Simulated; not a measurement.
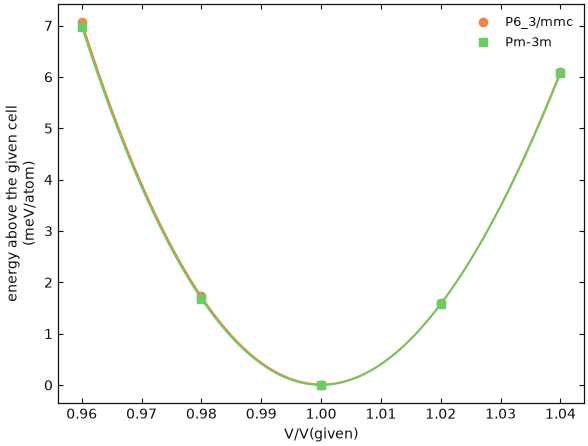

Plotted: energy above the given cell against V/V(given), with one curve for each structure, for BaTe. Each energy curve has its own zero, so the curves don't rank the structures.

Computed with an electronic-structure code: plane-wave density functional theory, PAW datasets, Gaussian smearing 0.05 eV: equation of state, the given cell scaled in volume with shape and atoms relaxed at each volume (as far as symmetry leaves them free); third-order Birch-Murnaghan fit. Level: PBEsol, no spin polarisation.

| setting | value |
| --- | --- |
| PAW set | soft_2 |
| wave cutoff | 420 eV |
| symmetry use | detected |

Settings that differ: P6_3/mmc: k mesh 8×8×4; Pm-3m: k mesh 6×6×8; V(given) differs: P6_3/mmc 42.35 Å³/atom, Pm-3m 36.02 Å³/atom.

> Order the curves by fitted bulk modulus, smallest first.

P6_3/mmc 31.0, Pm-3m 36.1 GPa.

Wall-clock times with 4 atoms in the input, where recorded: PBEsol fixed-volume relaxation (8 runs), 9.1 to 13 s each; PBEsol single point (2 runs), 20 to 28 s each. They ran on 4 threads (processor not recorded). Each time covers all that its run computed. The program was a development build.
